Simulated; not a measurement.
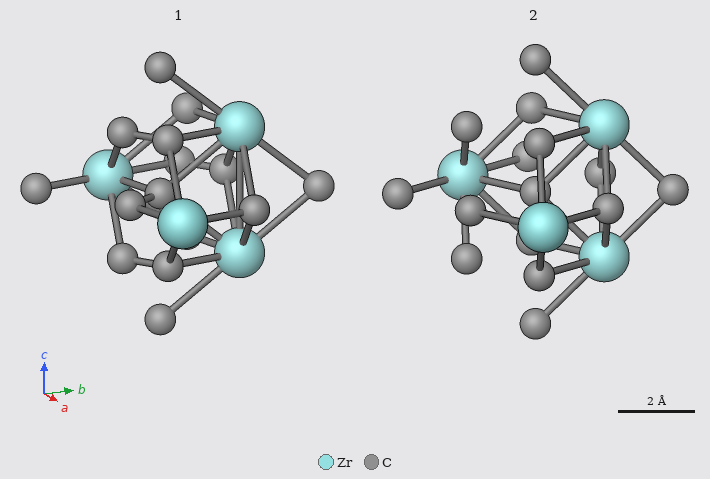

Two geometries of solid ZrC$_{4}$ (a generated structure, set up in I4/m) (coarse preliminary run), drawn at one scale. One is the start of a relaxation, the other its converged end. The picture is a ball-and-stick view of the atoms within 4.2 Å of the atom that moves most (axes of the conventional cell (2 times the calculation's cell)), seen slightly off an axis. Lengths and directions refer to the drawn axes.

Theory: DFT PBE, scalar-relativistic, plane waves, PAW. (plane-wave cutoff 420 eV; k-point mesh 6 × 6 × 6; occupations gaussian; smearing width 0.1 eV; no spin polarisation; cell and atoms relaxed; force threshold 0.04 eV/Å; at most 70 steps)

Question: Which one is relaxed?

Answer: Structure 1 is the relaxed one. The largest moves relative to the cell, 0.50 Å, are those of C atoms. Zr stays in place. Cell: a = b 5.756 → 5.365 Å (−6.8 %), c 3.611 → 3.447 Å (−4.5 %). Volume −17.1 %. Some distances before and after: C–C 2.574 → 1.439 Å, C–C 2.564 → 2.002 Å, C–Zr 2.574 → 2.348 Å, C–Zr 2.564 → 2.741 Å. New near contacts form: C–C (2.57 → 1.44 Å). Bond angles that change, for instance: Zr–C–Zr 89.5° → 77.9°, Zr–C–Zr 120.1° → 109.7°. The space group stays I4/m (No. 87). After 13 accepted moves (16 points after the start) the energy has fallen by 5.756 eV per cell of the calculation. The largest force component goes from 0.61 to 0.023 eV/Å. The pressure goes from −26.60 to −0.27 GPa. The line search rejected the trial steps at points 8, 12 of the run, counted from 0. The SCF was repeated once at an unchanged geometry on a basis and grid sized afresh for the cell, which shifted the energy by 9.3 meV per cell of the calculation at most. Cost: 41 s on 1 thread of Intel(R) Xeon(R) Platinum 8488C (Sapphire Rapids) (shared host), peak memory 0.41 GiB.
